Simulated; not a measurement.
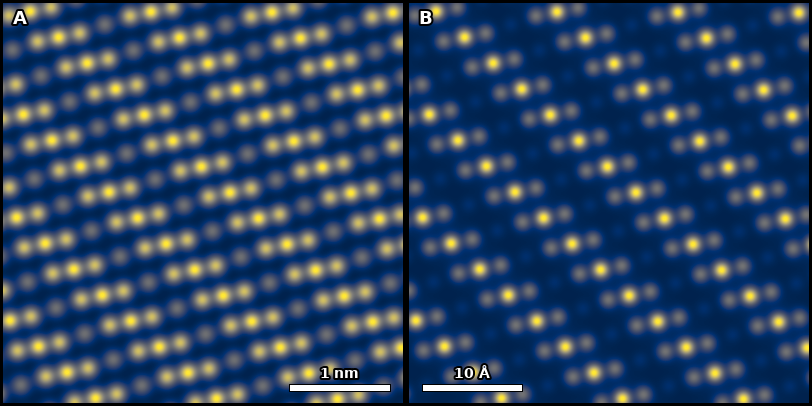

Two simulated images of the same area of KBiTe2 (R-3m, No. 166) along [100], with a probe of 1.30 Å. One is incoherent Z contrast (Z^1.8 per atom), the other the projected potential of neutral atoms blurred by the probe (iDPC-like, thin sample). Brightness is counted from the darkest point of the image. Atomic positions: coordinates from a relaxation with the program, DFT PBEsol, scalar-relativistic, plane waves, PAW; the starting structure was generated, so it need not be a known form of this composition.

Which panel is which, and how can one tell?

B is the Z-contrast image and A the potential image. The columns of 1 K per repeat reach about 7 % of the brightest peak (1 Bi) in B but about 42 % in A, mainly since the potential grows much more slowly with atomic number. The K columns show clearly in A alone.

Cost: the PBEsol cell relaxation behind this (4 atoms in its input) took 46 s on 4 threads (processor not recorded). The program was a development build.
